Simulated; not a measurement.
**Single-point calculation, with input and output: CeTe2 (part 1 of 2)**

CeTe2 (6 atoms in the cell), computed with DFT, PBE, plane waves, PAW, Ueff = 8 eV on Ce f, no spin polarisation.

The structure was built on a prototype by a generator; it need not be a known phase. Figures and captions count atoms from 1; the log counts them from 0 in places.

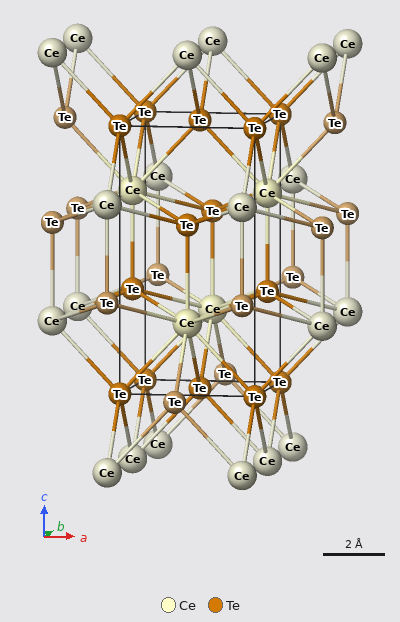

The structure (ball-and-stick view of the cell of the calculation, seen slightly off an axis; neighbours outside the cell are drawn fainter). An atom can appear more than once, as a periodic image.

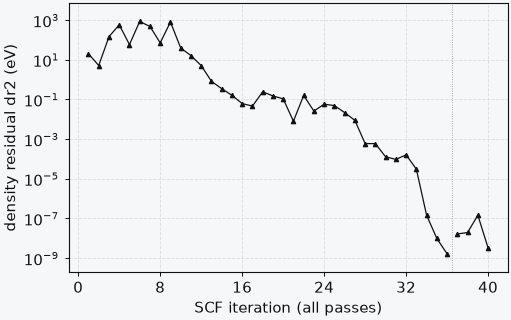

Convergence of the self-consistent field: density residual dr2 against the SCF iteration. The dotted line parts a first SCF on fewer bands from the closing SCF on all bands, which starts from the first one's density. The passes take 36 and 4 iterations.

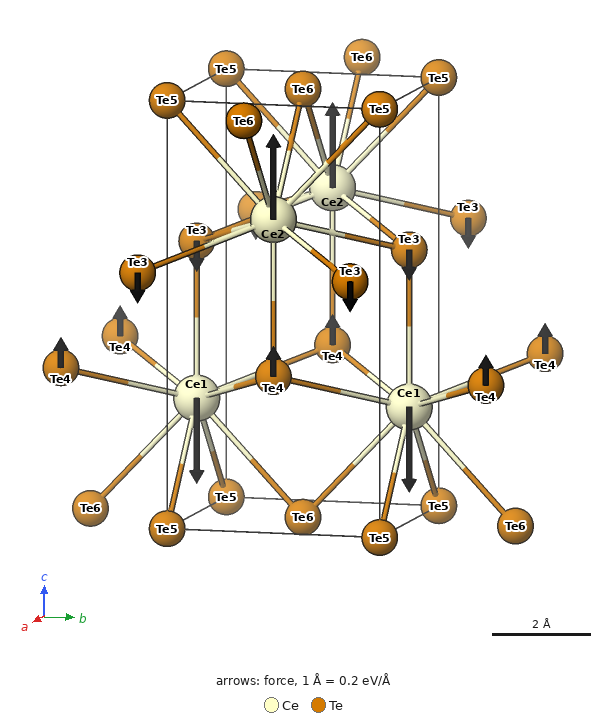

Forces on the atoms as black arrows (ball-and-stick view of the cell of the calculation, seen slightly off an axis; bonded neighbours outside the cell are drawn too; atoms are numbered from 1 in the order of the input). The largest act on Ce1, Ce2 (0.36 eV/Å); Te3, Te4 (0.13 eV/Å). The geometry is not a stationary point of this energy.

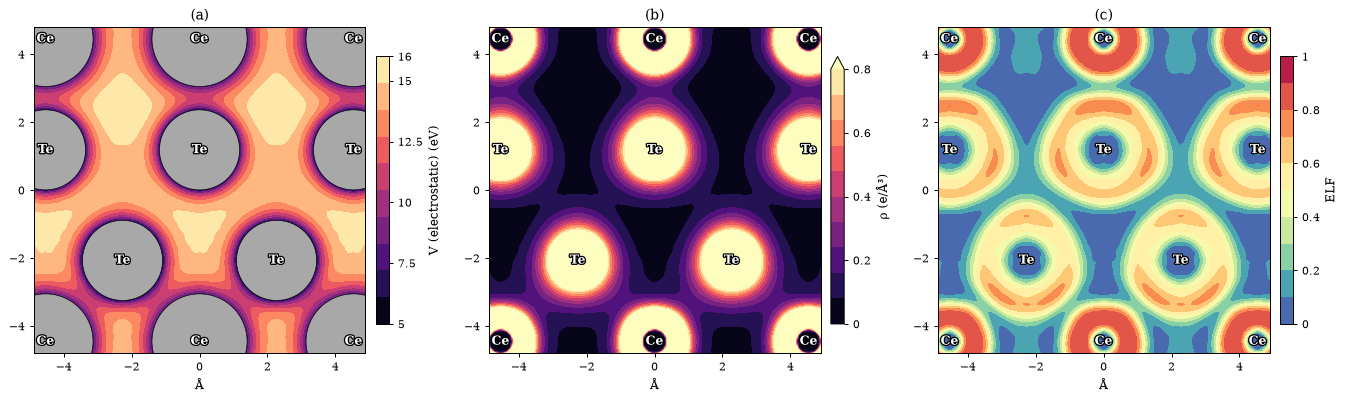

(a) electrostatic potential energy of an electron; (b) valence pseudo-density; (c) ELF on the (010) plane of the conventional cell. Grey discs, where drawn, cover atomic cores. Atoms in the plane: Ce and Te. Ce–Te (3.27 Å): the density is about 0.22 e/Å³ at the midpoint; the ELF peaks at about 0.80 in the valence shell of Te, 1.3 Å from its nucleus, and drops to about 0.25 between the two atoms. Away from the nuclei the density in this plane falls to 0.03 e/Å³ at its lowest. The strong features right at Ce lie inside the PAW spheres (semicore, d or f shells) and say nothing about bonding. Outside the cores the potential energy rises away from the atoms and is highest about 2.5 Å from the nearest atoms; outside the discs it spans about 10 eV, and its zero is arbitrary. Core electrons are frozen (PAW), so the fields are smoothed inside the atomic spheres.

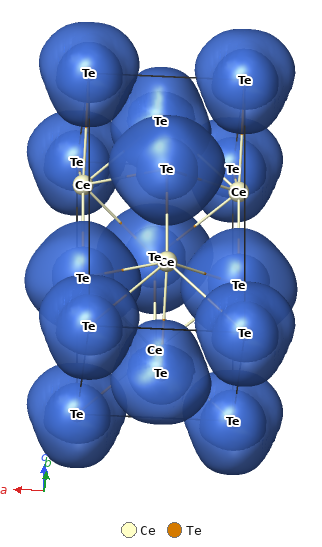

Isosurface of the ELF at 0.5 (blue), seen at an oblique angle. Core shells and regions of very low density are left out. Sticks mark near contacts. The outline is the cell set on symmetry axes. Profiles from the grid: Ce–Te (3.27 Å): the ELF peaks at about 0.80 in the valence shell of Te, 1.3 Å from its nucleus, and drops to about 0.25 between the two atoms. Ce–Te (3.32 Å): the ELF peaks at about 0.70 in the valence shell of Te, 1.3 Å from its nucleus, and drops to about 0.20 between the two atoms.

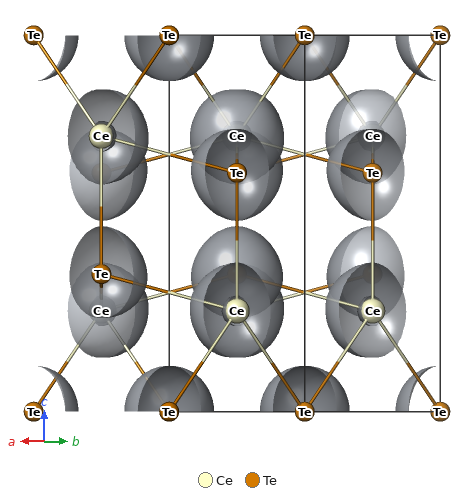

Isosurface of the valence electron density at 0.5 e/Å³ (grey), seen along [110]. Sticks mark near contacts. The outline is the cell set on symmetry axes. At this value the density breaks into separate islands; it holds about 70 % of the electrons treated as valence (semicore included). It is pinched off along the Ce–Te (3.27 Å) and Ce–Te (3.32 Å) contacts. On the grid the lowest density along these lines, outside the cores, is 0.21 e/Å³ (Ce–Te, 3.27 Å) and 0.18 e/Å³ (Ce–Te, 3.32 Å).

The input and output of the run follow.

**The input**
```yaml
crystal:
  lattice:
    - [4.5367314985, 0.0, 0.0]
    - [0.0, 4.5367314985, 0.0]
    - [0.0, 0.0, 8.9078619745]
  atoms:
    - { symbol: Ce, position: [0.5, 0.0, 0.2678110575] }
    - { symbol: Ce, position: [0.0, 0.5, 0.7321889425] }
    - { symbol: Te, position: [0.5, 0.0, 0.6345535216] }
    - { symbol: Te, position: [0.0, 0.5, 0.3654464784] }
    - { symbol: Te, position: [0.0, 0.0, 0.0] }
    - { symbol: Te, position: [0.5, 0.5, 0.0] }
basis:
  ecutwfc: 420
  ecutrho_ratio: 4
kpoints:
  mp_grid: { grid: [6, 6, 4] }
hamiltonian:
  xc: pbe
  hubbard: { sites: [{ species: Ce, l: f, u_eff: 8.0 }], double_counting: fll }
scf:
  occupations: { method: methfessel_paxton, width: 0.01 }
output:
  forces: true
  stress: true
  write_density: true
  write_potential: true
  elf: true
  volumetric_format: npy
```

Run as:
```bash
dft run input.yaml --threads 4 --pin off --max-ram 7168MiB --backend cpu --events-out ev --progress --plain --runs-dir out
```

**Output**
```
Ce: projections on atomic orbitals take those of the free atom [Kr 4d10] 4f1 5s2 5p6 5d1 6s2, of charge +0.00 (hamiltonian.pseudopotentials.projection_atoms); the dataset's partial waves leave at most 1.4e-5 of an orbital's norm unspanned inside its sphere
Te: projections on atomic orbitals take those of the free atom [Kr] 4d10 5s2 5p4, of charge +0.00 (hamiltonian.pseudopotentials.projection_atoms); the dataset's partial waves leave at most 7.8e-6 of an orbital's norm unspanned inside its sphere
band count auto-derived: 63, from the close of a first SCF at 53 (N_el = 88.0; filled up to band 44; 53 by the electrons, moments and atoms)
Engine: dft, x86_64-unknown-linux-gnu
Pseudopotentials: kind: paw
Pseudopotential: Ce, paw, valence charge 12, recommended cutoff 420 eV (normal), Ce.paw
Pseudopotential: Te, paw, valence charge 16, recommended cutoff 420 eV (normal), Te.paw
Functional definition: PBE
  parameter kappa = 0.804
  parameter beta = 0.06672455060314922
  exchange = pbe_x(kappa = kappa, mu = beta*pi^2/3)
  correlation = pbe_c(beta = beta)
Crystal: 6 atoms, lattice volume = 183.341 Å³
Basis set: ecut = 420 eV, 3605 PW (Γ), exchange–correlation on 64×64×120 points (8 copies of the dense FFT grid, shifted against one another)
Bands: 53, of which v1, the nominal top of the filled ones, is band 44 counted from 1 (43 counted from 0)
Symmetry: 16 space group operations
Space group: P4/nmm (ITA 129), of the structure as read, at distance tolerance 5.7e-5 Å
k-points: 30 of 144
Non-local potential: Ce, projectors of the file, l = 0: 3, l = 1: 2, l = 2: 2, l = 3: 3
Non-local potential: Te, projectors of the file, l = 0: 2, l = 1: 2, l = 2: 2, l = 3: 2
PAW form: soft (Blöchl's): semilocal exchange-correlation on the pseudo side does not see the compensation charge
PAW one-centre angular grid: Ce, 590 points (default); XC on 64 Gauss nodes
PAW one-centre angular grid: Te, 590 points (default); XC on 64 Gauss nodes
Initial density: superposition of atomic densities (chi_scale 0.1, normalization cell, long waves of neutral atoms under a Hubbard term (reshape's long-wave potential 0.12 eV rms, cloud 3.42 Å wide))
Initial wavefunctions: pseudopotential atomic-orbital guess
Functional: x = pbe(κ = 0.804, μ = 0.2195149727645171), c = pbe(β = 0.06672455060314922)
SCF iter   1: F=—  HF=-41079.571692 eV  |F-HF|=—  |Δ(HF+E_count)|=         —  Δρ=1.40e-1  dr2=2.00e1  ethr=3.10e-3  ⟨swp⟩=10.1  Hψ=7101  notcnv=0
preconditioner: auto → Kerker (q_TF=auto, 2.414 Å⁻¹)  [metal: Δε(μ)=0.002 eV  Ē_g=6.997 eV  σ=0.010 eV  W_gap=0.16  n_scr=46 (ndim 8)  ℏωp=15.5 eV  f_vac=0.001  D(μ)=22.88/eV (n_scr^D=344)]
SCF iter   2: F=—  HF=-41072.131196 eV  |F-HF|=—  |Δ(HF+E_count)|=    7.44e0  S|Δr|=    0.00e0  Δρ=7.30e-2  dr2=5.15e0  ethr=3.10e-3  ⟨swp⟩=11.7  Hψ=7144  notcnv=0  defer=151
SCF iter   3: F=—  HF=-41077.140787 eV  |F-HF|=—  |Δ(HF+E_count)|=    5.01e0  S|Δr|=    0.00e0  Δρ=2.57e-1  dr2=1.46e2  ethr=3.10e-3  ⟨swp⟩=17.6  Hψ=12635  notcnv=0  defer=88  recentre
SCF iter   4: F=—  HF=-41086.109779 eV  |F-HF|=—  |Δ(HF+E_count)|=    8.97e0  S|Δr|=    0.00e0  Δρ=5.14e-1  dr2=5.79e2  ethr=3.10e-3  ⟨swp⟩=11.9  Hψ=8828  notcnv=0  defer=24
SCF iter   5: F=—  HF=-41075.881856 eV  |F-HF|=—  |Δ(HF+E_count)|=    1.02e1  S|Δr|=    0.00e0  Δρ=1.58e-1  dr2=5.88e1  ethr=3.10e-3  ⟨swp⟩=13.6  Hψ=10089  notcnv=0  defer=46
SCF iter   6: F=—  HF=-41091.043444 eV  |F-HF|=—  |Δ(HF+E_count)|=    1.52e1  S|Δr|=    0.00e0  Δρ=6.25e-1  dr2=8.56e2  ethr=3.10e-3  ⟨swp⟩=10.4  Hψ=7221  notcnv=0  defer=59  recentre
SCF iter   7: F=—  HF=-41084.903744 eV  |F-HF|=—  |Δ(HF+E_count)|=    6.14e0  S|Δr|=    0.00e0  Δρ=4.68e-1  dr2=4.79e2  ethr=3.10e-3  ⟨swp⟩=6.5  Hψ=4582  notcnv=2  defer=60
SCF iter   8: F=—  HF=-41077.447907 eV  |F-HF|=—  |Δ(HF+E_count)|=    7.46e0  S|Δr|=    0.00e0  Δρ=1.77e-1  dr2=7.14e1  ethr=3.10e-3  ⟨swp⟩=7.6  Hψ=5865  notcnv=0  defer=84
SCF iter   9: F=—  HF=-41090.334307 eV  |F-HF|=—  |Δ(HF+E_count)|=    1.29e1  S|Δr|=    0.00e0  Δρ=6.07e-1  dr2=8.05e2  ethr=3.10e-3  ⟨swp⟩=6.7  Hψ=4927  notcnv=0  defer=70  recentre
SCF iter  10: F=—  HF=-41073.486609 eV  |F-HF|=—  |Δ(HF+E_count)|=    1.68e1  S|Δr|=    0.00e0  Δρ=1.30e-1  dr2=3.94e1  ethr=3.10e-3  ⟨swp⟩=6.5  Hψ=4294  notcnv=0  defer=115
SCF iter  11: F=—  HF=-41071.959913 eV  |F-HF|=—  |Δ(HF+E_count)|=    1.53e0  S|Δr|=    0.00e0  Δρ=8.40e-2  dr2=1.63e1  ethr=3.10e-3  ⟨swp⟩=7.1  Hψ=3651  notcnv=0  defer=81
SCF iter  12: F=—  HF=-41071.302858 eV  |F-HF|=—  |Δ(HF+E_count)|=   6.57e-1  S|Δr|=    0.00e0  Δρ=4.94e-2  dr2=5.11e0  ethr=3.10e-3  ⟨swp⟩=8.8  Hψ=5435  notcnv=0  defer=99
SCF iter  13: F=—  HF=-41070.784373 eV  |F-HF|=—  |Δ(HF+E_count)|=   5.18e-1  S|Δr|=    0.00e0  Δρ=1.84e-2  dr2=8.25e-1  ethr=3.10e-3  ⟨swp⟩=5.1  Hψ=2291  notcnv=0  defer=88
SCF iter  14: F=—  HF=-41070.957669 eV  |F-HF|=—  |Δ(HF+E_count)|=   1.73e-1  S|Δr|=    0.00e0  Δρ=1.16e-2  dr2=3.50e-1  ethr=9.38e-4  ⟨swp⟩=4.3  Hψ=2168  notcnv=0  defer=94
SCF iter  15: F=—  HF=-41070.974760 eV  |F-HF|=—  |Δ(HF+E_count)|=   1.71e-2  S|Δr|=    0.00e0  Δρ=7.85e-3  dr2=1.62e-1  ethr=3.98e-4  ⟨swp⟩=6.6  Hψ=2496  notcnv=0  defer=105
SCF iter  16: F=—  HF=-41071.087653 eV  |F-HF|=—  |Δ(HF+E_count)|=   1.13e-1  S|Δr|=    0.00e0  Δρ=5.71e-3  dr2=6.22e-2  ethr=1.84e-4  ⟨swp⟩=8.0  Hψ=3304  notcnv=0  defer=105
SCF iter  17: F=—  HF=-41071.113112 eV  |F-HF|=—  |Δ(HF+E_count)|=   2.55e-2  S|Δr|=    0.00e0  Δρ=4.39e-3  dr2=4.64e-2  ethr=7.07e-5  ⟨swp⟩=7.2  Hψ=3753  notcnv=0  defer=103
SCF iter  18: F=—  HF=-41071.160137 eV  |F-HF|=—  |Δ(HF+E_count)|=   4.70e-2  S|Δr|=    0.00e0  Δρ=1.01e-2  dr2=2.43e-1  ethr=5.27e-5  ⟨swp⟩=6.3  Hψ=2379  notcnv=0  defer=103  recentre
SCF iter  19: F=—  HF=-41071.132443 eV  |F-HF|=—  |Δ(HF+E_count)|=   2.77e-2  S|Δr|=    0.00e0  Δρ=7.87e-3  dr2=1.51e-1  ethr=5.27e-5  ⟨swp⟩=5.3  Hψ=2171  notcnv=0  defer=103
SCF iter  20: F=—  HF=-41071.159857 eV  |F-HF|=—  |Δ(HF+E_count)|=   2.74e-2  S|Δr|=    0.00e0  Δρ=7.85e-3  dr2=1.08e-1  ethr=5.27e-5  ⟨swp⟩=6.2  Hψ=2401  notcnv=0  defer=104  recentre
SCF iter  21: F=—  HF=-41071.114198 eV  |F-HF|=—  |Δ(HF+E_count)|=   4.57e-2  S|Δr|=    0.00e0  Δρ=2.58e-3  dr2=8.07e-3  ethr=5.27e-5  ⟨swp⟩=5.0  Hψ=2098  notcnv=0  defer=98
SCF iter  22: F=—  HF=-41071.145369 eV  |F-HF|=—  |Δ(HF+E_count)|=   3.12e-2  S|Δr|=    0.00e0  Δρ=8.83e-3  dr2=1.59e-1  ethr=9.17e-6  ⟨swp⟩=7.5  Hψ=3567  notcnv=0  defer=102  recentre
SCF iter  23: F=—  HF=-41071.109284 eV  |F-HF|=—  |Δ(HF+E_count)|=   3.61e-2  S|Δr|=    0.00e0  Δρ=3.49e-3  dr2=2.60e-2  ethr=9.17e-6  ⟨swp⟩=7.4  Hψ=3585  notcnv=0  defer=106
SCF iter  24: F=—  HF=-41071.121448 eV  |F-HF|=—  |Δ(HF+E_count)|=   1.22e-2  S|Δr|=    0.00e0  Δρ=5.36e-3  dr2=5.80e-2  ethr=9.17e-6  ⟨swp⟩=4.9  Hψ=2143  notcnv=0  defer=102  recentre
SCF iter  25: F=—  HF=-41071.126784 eV  |F-HF|=—  |Δ(HF+E_count)|=   5.34e-3  S|Δr|=    0.00e0  Δρ=5.20e-3  dr2=4.92e-2  ethr=9.17e-6  ⟨swp⟩=4.5  Hψ=2034  notcnv=0  defer=102
SCF iter  26: F=—  HF=-41071.105020 eV  |F-HF|=—  |Δ(HF+E_count)|=   2.18e-2  S|Δr|=    0.00e0  Δρ=2.87e-3  dr2=2.18e-2  ethr=9.17e-6  ⟨swp⟩=5.7  Hψ=2257  notcnv=0  defer=102
SCF iter  27: F=—  HF=-41071.105849 eV  |F-HF|=—  |Δ(HF+E_count)|=   8.29e-4  S|Δr|=    0.00e0  Δρ=2.00e-3  dr2=8.81e-3  ethr=9.17e-6  ⟨swp⟩=4.7  Hψ=2075  notcnv=0  defer=102
SCF iter  28: F=—  HF=-41071.103617 eV  |F-HF|=—  |Δ(HF+E_count)|=   2.23e-3  S|Δr|=    0.00e0  Δρ=5.86e-4  dr2=5.98e-4  ethr=9.17e-6  ⟨swp⟩=5.4  Hψ=2221  notcnv=0  defer=104
SCF iter  29: F=—  HF=-41071.103137 eV  |F-HF|=—  |Δ(HF+E_count)|=   4.80e-4  S|Δr|=    0.00e0  Δρ=4.20e-4  dr2=5.93e-4  ethr=6.80e-7  ⟨swp⟩=3.9  Hψ=2140  notcnv=0  defer=102
SCF iter  30: F=—  HF=-41071.103176 eV  |F-HF|=—  |Δ(HF+E_count)|=   3.85e-5  S|Δr|=    0.00e0  Δρ=3.10e-4  dr2=1.28e-4  ethr=6.74e-7  ⟨swp⟩=4.8  Hψ=2705  notcnv=0  defer=101
SCF iter  31: F=—  HF=-41071.103249 eV  |F-HF|=—  |Δ(HF+E_count)|=   7.37e-5  S|Δr|=    0.00e0  Δρ=2.97e-4  dr2=9.55e-5  ethr=1.45e-7  ⟨swp⟩=4.6  Hψ=3064  notcnv=0  defer=100
SCF iter  32: F=—  HF=-41071.103122 eV  |F-HF|=—  |Δ(HF+E_count)|=   1.27e-4  S|Δr|=    0.00e0  Δρ=2.72e-4  dr2=1.62e-4  ethr=1.09e-7  ⟨swp⟩=3.0  Hψ=1841  notcnv=0  defer=98
SCF iter  33: F=—  HF=-41071.103050 eV  |F-HF|=—  |Δ(HF+E_count)|=   7.24e-5  S|Δr|=    0.00e0  Δρ=1.07e-4  dr2=3.04e-5  ethr=1.09e-7  ⟨swp⟩=3.0  Hψ=2135  notcnv=0  defer=98
SCF iter  34: F=—  HF=-41071.103042 eV  |F-HF|=—  |Δ(HF+E_count)|=   7.62e-6  S|Δr|=    0.00e0  Δρ=7.30e-6  dr2=1.45e-7  ethr=3.45e-8  ⟨swp⟩=3.1  Hψ=2236  notcnv=0  defer=98
SCF iter  35: F=—  HF=-41071.103042 eV  |F-HF|=—  |Δ(HF+E_count)|=   3.49e-8  S|Δr|=    0.00e0  Δρ=2.80e-6  dr2=9.81e-9  ethr=1.14e-10  ⟨swp⟩=26.9  Hψ=12375  notcnv=0
SCF iter  36: F=-41071.103042 eV  HF=-41071.103042 eV  |F-HF|=5.33e-9  |Δ(HF+E_count)|=   1.03e-8  S|Δr|=    0.00e0  Δρ=1.19e-6  dr2=1.64e-9  ethr=1.11e-11  ⟨swp⟩=4.9  Hψ=5326  notcnv=0
SCF 1, on 53 bands, converged in 36 iterations: F = -41071.103042 eV; the run's SCF on all bands comes behind
  greatest PAW one-centre occupation: 0.998 electrons in one spin orbital (limit 2), on the Te atom at site 5 (counted from 0), in its partial waves of l = 2
The result of the SCF on 53 bands, without a stress, told ahead of the SCF on all bands, whose result is the run's:
SCF converged after 36 iterations
Stability not checked: this state was not tested for a lower state beside it, because cold or Methfessel-Paxton smearing, or corrected tetrahedra, fill the levels in a way that the test cannot read (fill_not_monotonic; see scf.lower_state_search)
Free energy (F): -41071.103042 eV
Harris-Foulkes:  -41071.103042 eV  (|F-HF|=5.33e-9)
Internal energy: -41071.103090 eV  (E = F + TS)
E sigma→0 (E₀):  -41071.103054 eV
Entropy (-TS):   0.000048 eV (0.008 meV/atom)
Fermi energy:    12.243111 eV
--- Per-component energies (eV) ---
  E_band       = -962.871941
  E_kinetic    = 1487.872658
  E_local      = -5527.348267  (includes V_loc(G=0)·N_el)
  E_nonlocal   = -1369.148757
  E_hartree    = 3403.077647
  E_xc         = -956.953356
  E_vxc        = -929.059090  (∫ρ·V_xc dr)
  E_hubbard    = 5.161358  (on-site DFT+U / exact-exchange correction)
  E_vhub       = 4.648463  (the Hubbard potential's part of the band-sum identity)
  E_paw        = -29590.316322  (= ΣΔE_a)
  E_vpaw       = -1435.992024  (= ΣTr[D̂ρ^β])
  E_aug_tail   = -0.000740  (compensation charges beyond the density's cutoff)
  E_ewald      = -8523.447312
  E_smearing   = 0.000048  (= −TS)
  E_closure    = 0.000000  (closes the sum)
  Σ components = -41071.103042   (vs F -41071.103042, Δ=0.00e0)
```
